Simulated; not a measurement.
# Si3N4 (P-43m): settings compared

One crystal, Si3N4, is run at these levels: PBEsol, RPBE, revPBE, BLYP, r2SCAN; tasks: relaxation of cell and atoms.

All numbers are computed with an electronic-structure code; they aren't measurements. Logs are shortened: lines on timing, memory, paths and dates and some standing lists are left out, and cuts for length are marked.

## Step 1: The structure

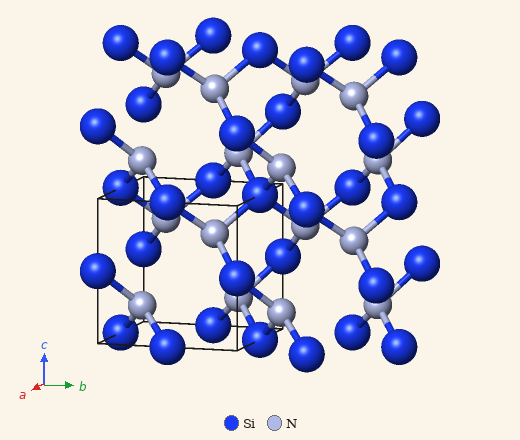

The structure, seen slightly off an axis (silicon blue, nitrogen light blue).

The cell was built by a generator and needn't be a form met in nature.

## Step 2: Relaxation of cell and atoms, PBEsol

input.yaml reads:

```yaml
crystal:
  lattice:
    - [4.13078, 0.0, 0.0]
    - [0.0, 4.13078, 0.0]
    - [0.0, 0.0, 4.13078]
  atoms:
    - { symbol: Si, position: [0.0, 0.0, 0.5] }
    - { symbol: Si, position: [0.5, 0.0, 0.0] }
    - { symbol: Si, position: [0.0, 0.5, 0.0] }
    - { symbol: "N", position: [0.23952, 0.23952, 0.76048] }
    - { symbol: "N", position: [0.76048, 0.76048, 0.76048] }
    - { symbol: "N", position: [0.23952, 0.76048, 0.23952] }
    - { symbol: "N", position: [0.76048, 0.23952, 0.23952] }
hamiltonian:
  xc: pbesol
  pseudopotentials: { kind: paw }
kpoints:
  mp_grid: { grid: [7, 7, 7] }
scf:
  occupations: { method: fermi_dirac, width: 0.05 }
output:
  forces: true
  stress: true
  eigenvalues: true
  write_density: true
  write_potential: true
  elf: true
  volumetric_format: npy
relax:
  f_tol: 0.01
  max_steps: 40
  cell: { stress_tol: 0.05 }
```

Potentials or basis: built-in PAW.

Command:

```
$ dft run input.yaml --threads 4 --pin off --max-ram 11264MiB --backend cpu --events-out ev --progress --plain --runs-dir out
```

The log of the run:

```text
Warning: RAYON_NUM_THREADS=4 ignored (pool sized by the plan → 4); use --threads N
Engine: dft, aarch64-unknown-linux-gnu
Pseudopotentials: kind: paw
Pseudopotential: Si, paw, valence charge 4, recommended cutoff 420 eV (normal), Si.paw
Pseudopotential: N, paw, valence charge 5, recommended cutoff 420 eV (normal), N.paw
Functional definition: PBEsol
  exchange = pbesol_x
  correlation = pbesol_c
Crystal: 7 atoms, lattice volume = 70.485 Å³
Basis set: ecut = 420 eV, 1357 PW (Γ), exchange–correlation on 60×60×60 points (8 copies of the dense FFT grid, shifted against one another)
Bands: 23, of which v1, the nominal top of the filled ones, is band 16 counted from 1 (15 counted from 0)
Symmetry: 24 space group operations
Space group: P-43m (ITA 215), of the structure as read, at distance tolerance 4.1e-5 Å
k-points: 20 of 343 (time reversal used)
Non-local potential: Si, projectors of the file, l = 0: 2, l = 1: 2, l = 2: 2
Non-local potential: N, projectors of the file, l = 0: 2, l = 1: 2, l = 2: 1
PAW form: soft (Blöchl's): semilocal exchange-correlation on the pseudo side does not see the compensation charge
PAW frozen core: Si, regenerated for the run's functional, and the local potential with it (the file was generated under x = pbe(κ = 0.804, μ = 0.2195149727645171), c = pbe(β = 0.06672455060314922))
PAW frozen core: N, regenerated for the run's functional, and the local potential with it (the file was generated under x = pbe(κ = 0.804, μ = 0.2195149727645171), c = pbe(β = 0.06672455060314922))
PAW one-centre angular grid: Si, 110 points (default); XC on 64 Gauss nodes
PAW one-centre angular grid: N, 110 points (default); XC on 64 Gauss nodes
Initial density: superposition of atomic densities (neutral atoms: chi_scale 0, normalization atom), corrected by the library's trained network
Initial wavefunctions: pseudopotential atomic-orbital guess
Functional: x = pbesol(κ = 0.804, μ = 0.12345679012345678), c = pbesol(β = 0.046)
SCF iter   1: F=—  HF=-3385.260667 eV  |F-HF|=—  |Δ(HF+E_count)|=         —  Δρ=9.65e-3  dr2=6.16e-2  ethr=1.77e-3  ⟨swp⟩=6.8  Hψ=2723  notcnv=0
preconditioner: auto → Resta (q_TF=auto, 2.392 Å⁻¹)  ε∞=4.3  [insulator: Δε(μ)=2.512 eV  Ē_g=13.773 eV  σ=0.050 eV  W_gap=1.00  n_scr=18 (ndim 8)  ℏωp=25.0 eV  f_vac=0.000  D(μ)=0.00/eV (n_scr^D=0)  ε∞_Penn≈4.3]
SCF iter   2: F=—  HF=-3385.243110 eV  |F-HF|=—  |Δ(HF+E_count)|=   1.76e-2  Δρ=1.92e-3  dr2=1.92e-3  ethr=1.92e-4  ⟨swp⟩=2.5  Hψ=935  notcnv=0  defer=40
SCF iter   3: F=—  HF=-3385.243114 eV  |F-HF|=—  |Δ(HF+E_count)|=   3.95e-6  Δρ=9.30e-4  dr2=3.91e-4  ethr=6.00e-6  ⟨swp⟩=2.1  Hψ=683  notcnv=0  defer=40
SCF iter   4: F=—  HF=-3385.243184 eV  |F-HF|=—  |Δ(HF+E_count)|=   6.98e-5  Δρ=8.35e-5  dr2=3.60e-6  ethr=1.22e-6  ⟨swp⟩=2.0  Hψ=736  notcnv=0  defer=40
SCF iter   5: F=—  HF=-3385.243207 eV  |F-HF|=—  |Δ(HF+E_count)|=   2.30e-5  Δρ=1.72e-5  dr2=1.41e-7  ethr=1.12e-8  ⟨swp⟩=2.5  Hψ=705  notcnv=0  defer=40
[... 66 lines left out ...]
basis re-selected at this cell: Δ(F+E_penalty+E_count) = +3.644e-4 eV, ΔP = -0.002 GPa vs the last step (what re-selecting the basis moved, of the pressure what is left beyond the Pulay correction that the steps carried, after the strain that the cell walked since its last selection, with what the two solves' SCF thresholds leave and, on support functions, any second-order correction that the steps lacked; it is no measure of the basis error at this ecutwfc). This SCF's stress stands 4.33e-3 GPa from its target on what of the cell is left free (relax.cell.stress_tol is 5.00e-2 GPa) and its largest allowed force component is 5.83e-5 eV/Å (relax.f_tol is 1.00e-2 eV/Å): within both
SCF converged after 4 iterations
Free energy (F): -3385.259161 eV
Harris-Foulkes:  -3385.259161 eV  (|F-HF|=4.27e-11)
Internal energy: -3385.259161 eV  (E = F + TS)
E sigma→0 (E₀):  -3385.259161 eV
Fermi energy:    9.880318 eV
--- Per-component energies (eV) ---
  E_band       = 53.063928
  E_kinetic    = 671.149569
  E_local      = -916.741413  (includes V_loc(G=0)·N_el)
  E_nonlocal   = 255.845350
  E_hartree    = 291.646619
  E_xc         = -409.220216
  E_vxc        = -454.014298  (∫ρ·V_xc dr)
  E_paw        = -1988.789636  (= ΣΔE_a)
  E_vpaw       = -86.468799  (= ΣTr[D̂ρ^β])
  E_aug_tail   = 0.000404  (compensation charges beyond the density's cutoff)
  E_ewald      = -1289.356916
  E_core_change = 0.207077  (= ΣΔE_core)
  E_smearing   = -0.000000  (= −TS)
  E_closure    = 0.000000  (closes the sum)
  Σ components = -3385.259161   (vs F -3385.259161, Δ=0.00e0)
--- Forces (eV/Å), atoms counted from 1 ---
  atom   1  Si     0.00000000     0.00000000    -0.00000000
  atom   2  Si     0.00000000     0.00000000     0.00000000
  atom   3  Si    -0.00000000    -0.00000000    -0.00000000
  atom   4  N      0.00005829     0.00005829    -0.00005829
  atom   5  N     -0.00005829    -0.00005829    -0.00005829
  atom   6  N      0.00005829    -0.00005829     0.00005829
  atom   7  N     -0.00005829     0.00005829     0.00005829
  max |Σ_I F_I| component: 1.30e-16 eV/Å
--- Stress (GPa, compression-positive) ---
       -0.004327      -0.000000       0.000000
       -0.000000      -0.004327       0.000000
        0.000000       0.000000      -0.004327
  P = ⅓ Tr σ = -0.0043 GPa (-0.043 kbar)
--- Band table (eV; the first three rows and the last of 20) ---
  k-point 0: bands = ["-9.5637", "-5.5600", "-5.5600", "-5.5600", "-0.1608", "-0.1608", "3.8901", "3.9925", "3.9925", "3.9925", "5.1903", "5.1903", "5.1903", "8.3265", "8.3265", "8.3265", "11.1391", "11.1391", "11.1391", "12.8675", "15.3261", "15.3261", "18.5666"]
  k-point 1: bands = ["-9.4471", "-5.8774", "-5.5416", "-5.5416", "-0.0610", "0.1830", "3.7587", "3.8596", "3.8596", "3.9965", "4.9519", "5.1342", "5.1342", "7.9641", "8.2846", "8.2846", "11.3331", "11.6058", "11.6058", "13.3394", "15.5924", "15.7906", "18.8590"]
  k-point 2: bands = ["-9.1161", "-6.5929", "-5.4996", "-5.4996", "0.2048", "1.0021", "3.2142", "3.5353", "3.5353", "3.9259", "4.7028", "5.1158", "5.1158", "7.1592", "8.1334", "8.1334", "12.0406", "12.7832", "12.7832", "14.1882", "16.2729", "17.0146", "18.7117"]
  k-point 19: bands = ["-7.0937", "-6.6658", "-6.6658", "-6.3443", "-0.4361", "-0.4361", "-0.2745", "3.0958", "5.4045", "5.4045", "5.6772", "5.7690", "5.7690", "8.2825", "8.5132", "8.5132", "14.3872", "14.6674", "14.6674", "16.6034", "16.6034", "17.2686", "18.0462"]
--- Relaxed structure (5 steps of the walk, 5 accepted, 2 SCFs on fresh bases) ---
  F+E_penalty+E_count = -3385.25916110 eV   max|allowed force component| = 5.829e-5 eV/Å   (the final SCF, on the basis selected at the relaxed cell)
  cell:  # Å, volume = 69.1730 Å³
    - [4.104991064856185, -7.3827314534844035e-34, 1.3541700726383125e-33]
    - [-7.3827314534844035e-34, 4.104991064856185, -6.419708432187054e-35]
    - [1.0973794133866811e-33, -6.419708432187054e-35, 4.104991064856185]
  atoms:
    - { symbol: Si, position: [-5.905555096355612e-20, -3.937036730903744e-20, 0.49999999999999994] }
    - { symbol: Si, position: [0.49999999999999994, -3.937036730903746e-20, -4.686948489171081e-21] }
    - { symbol: Si, position: [-5.905555096355614e-20, 0.49999999999999994, -4.6869484891711995e-21] }
    - { symbol: N, position: [0.2403210030222485, 0.2403210030222485, 0.7596789969777514] }
    - { symbol: N, position: [0.7596789969777514, 0.7596789969777514, 0.7596789969777514] }
    - { symbol: N, position: [0.2403210030222485, 0.7596789969777514, 0.2403210030222485] }
    - { symbol: N, position: [0.7596789969777514, 0.2403210030222485, 0.2403210030222485] }
```

rho_z.tsv:

```text
# z_ang	rho[e/angstrom^3]
# format = dft-planar-average/11
# lattice	4.104991065	-0.000000000	0.000000000
# lattice	-0.000000000	4.104991065	-0.000000000
# lattice	0.000000000	-0.000000000	4.104991065
# sites	7
# site	14	-0.000000000	-0.000000000	2.052495532
# site	14	2.052495532	-0.000000000	-0.000000000
# site	14	-0.000000000	2.052495532	-0.000000000
# site	7	0.986515570	0.986515570	3.118475495
# site	7	3.118475495	3.118475495	3.118475495
# site	7	0.986515570	3.118475495	0.986515570
# site	7	3.118475495	0.986515570	0.986515570
0.000000	2.962506e-1
0.136833	3.135773e-1
0.273666	3.645211e-1
0.410499	4.456392e-1
0.547332	5.474206e-1
0.684165	6.450024e-1
0.820998	7.071775e-1
0.957831	7.218551e-1
1.094664	6.935647e-1
1.231497	6.231296e-1
1.368330	5.158205e-1
1.505163	3.986831e-1
1.641996	3.008988e-1
1.778829	2.321942e-1
1.915662	1.920331e-1
2.052496	1.789608e-1
2.189329	1.920331e-1
2.326162	2.321942e-1
2.462995	3.008988e-1
2.599828	3.986831e-1
2.736661	5.158205e-1
2.873494	6.231296e-1
3.010327	6.935647e-1
3.147160	7.218551e-1
3.283993	7.071775e-1
3.420826	6.450024e-1
3.557659	5.474206e-1
3.694492	4.456392e-1
3.831325	3.645211e-1
3.968158	3.135773e-1
```

Run time: 7.8 s. Hardware: 4 threads of Arm Neoverse V1, shared host; peak memory 0.34 GiB.

Results:

```
Free energy                            : -3385.2592 eV
Relaxed volume                         : 9.88 Å³/atom
Relaxed cell                           : a = 4.105 Å, b = 4.105 Å, c = 4.105 Å, α = 90.00°, β = 90.00°, γ = 90.00°
Space group after relaxing (to 0.05 Å) : P-43m (No. 215)
Energy gained by relaxing              : 2.3 meV/atom
Ionic steps                            : 7
Pressure after relaxing                : 0.0 GPa
Band gap on the k mesh                 : 2.63 eV, indirect (least direct gap 2.81 eV)
```

The path:
```csv
step,energy change (eV),largest force (eV/Å),volume (Å³)
1,0.0000,0.0523,70.48
2,-0.0157,0.0969,69.66
3,-0.0200,0.0329,69.21
4,-0.0202,0.0047,69.20
5,-0.0162,0.0046,69.20
6,-0.0163,0.0000,69.17
7,-0.0160,0.0001,69.17
```

Final structure:
```yaml
crystal:
  lattice:
    - [4.10499, 0.00000, 0.00000]
    - [0.00000, 4.10499, 0.00000]
    - [0.00000, 0.00000, 4.10499]
  atoms:
    - { symbol: Si, position: [0.00000, 0.00000, 0.50000] }
    - { symbol: Si, position: [0.50000, 0.00000, 0.00000] }
    - { symbol: Si, position: [0.00000, 0.50000, 0.00000] }
    - { symbol: N, position: [0.24032, 0.24032, 0.75968] }
    - { symbol: N, position: [0.75968, 0.75968, 0.75968] }
    - { symbol: N, position: [0.24032, 0.75968, 0.24032] }
    - { symbol: N, position: [0.75968, 0.24032, 0.24032] }
```

Levels at points of the mesh, in eV from the valence-band top:
| k point | band 12 | band 13 | band 14 | band 15 | band 16 | band 17 | band 18 | band 19 | band 20 | band 21 |
| --- | --- | --- | --- | --- | --- | --- | --- | --- | --- | --- |
| (0.00, 0.00, 0.00) | -3.32 | -3.32 | -0.19 | -0.19 | -0.19 | 2.63 | 2.63 | 2.63 | 4.35 | 6.81 |

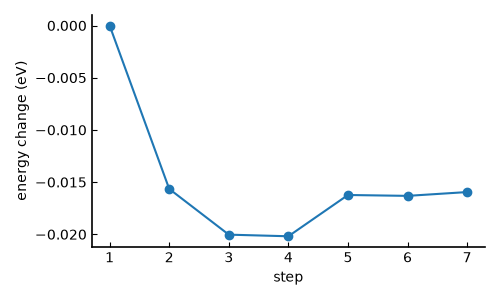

Energy along the run.

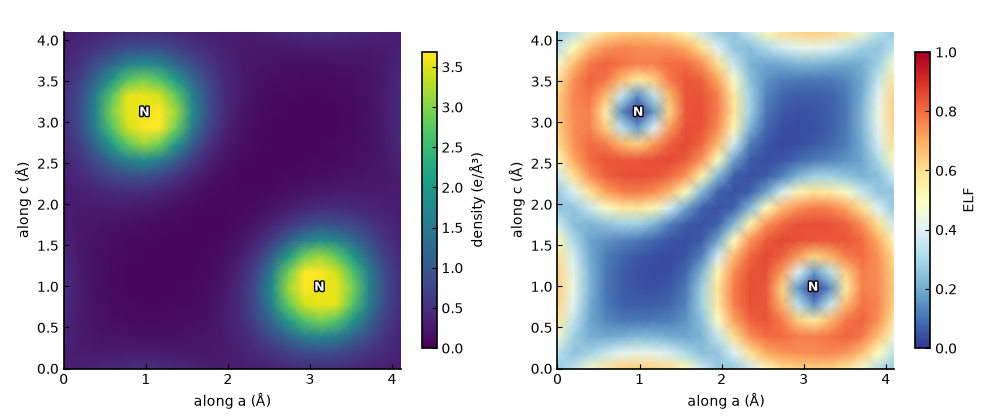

Density (left) and ELF (right) in the ac plane at y = 0.240 (fractional), which holds N. Only atoms in the plane are labelled. Both are smooth PAW fields of the valence electrons: close to the nuclei they are not physical.

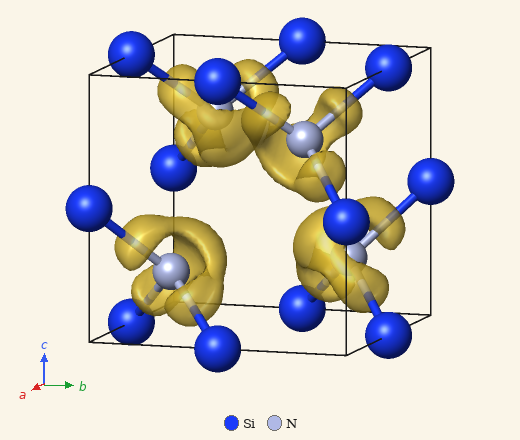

Surface of ELF = 0.83, just under the lower of the main maxima, in one cell; it is cut at the cell's faces.

The highest ELF values outside the cores: 0.90 on the N–Si line, 0.8 Å from N; 0.89 beside N, off the lines to its neighbours, 0.7 Å from N.

Caveat: odd divisions of the mesh miss points on the zone boundary, where band edges often lie, so the gap on the mesh can be too wide; the plane-wave basis is chosen anew once the cell has moved, so the energies of steps on either side of that aren't comparable; the pressure holds a Pulay correction of +0.5 GPa for the finite cutoff; the PAW data sets come from PBE, with cores solved anew for the run's functional, which leaves a small shift of forces and pressure.

(Continued in part 2 of 2.)
